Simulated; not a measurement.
System: CsCl-type TlI, space group Pm-3m (No. 221), 2 atoms in the cell, relaxed with r2SCAN; cubic a = 4.244 Å. Starting point: PBE, built-in PAW set, no spin polarisation, no spin-orbit coupling, 4×4×4 k mesh, 420 eV cutoff, fixed occupations. Many-body step: G0W0 with empty bands 228, screening cutoff 120 eV and frequency treatment contour deformation.

In PBE the smallest gap over these k points is 1.83 eV, with direct gaps of 2.03 eV at X, 3.38 eV at R and 4.88 eV at M.

> What does G0W0 give?

Over the k points that were corrected, the smallest gap goes from 1.83 eV in PBE (X to R) to 2.67 eV in G0W0 (X to R), a change of +0.84 eV (+46 %). Counted from the valence top, the lowest empty level moves by +0.89 eV at X, +0.84 eV at R and +1.02 eV at M; over the 7 points that were corrected the shifts run from +0.84 to +1.02 eV: a spread of 0.18 eV on a mean of 0.93 eV, so one scissor shift describes this level only roughly. Only two empty levels a point were corrected, so a higher one could drop under them. Down to 2.5 eV under the top, the filled levels keep their depth under the top to within 0.07 eV.

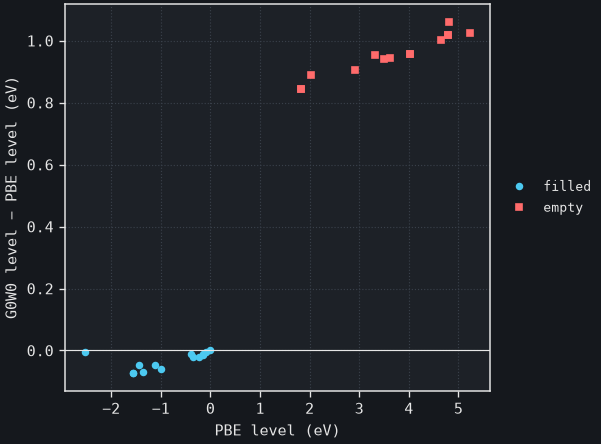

Change of each level from PBE to G0W0 against its PBE energy, both sets counted from their own valence top.

| k point | PBE direct gap (eV) | G0W0 direct gap (eV) |
| --- | --- | --- |
| X | 2.03 | 2.92 |
| R | 3.38 | 4.30 |
| M | 4.88 | 5.90 |

Spin-orbit coupling is left out, which matters for Tl and I. The k mesh is thin for GW. Bands, cutoffs and mesh are finite, so these values aren't at the basis limit.

Timing: the run behind this (2 atoms in its input) needed 2.2 min of wall time on 2 threads of Intel Xeon at 2.5 GHz (Skylake/Cascade Lake), with a peak memory of 0.52 GiB. The command was `dft run input.yaml --threads 2 --pin off --max-ram 2211MiB --backend cpu --events-out ev --progress --plain --runs-dir out`. The host was shared, and the program was a development build.
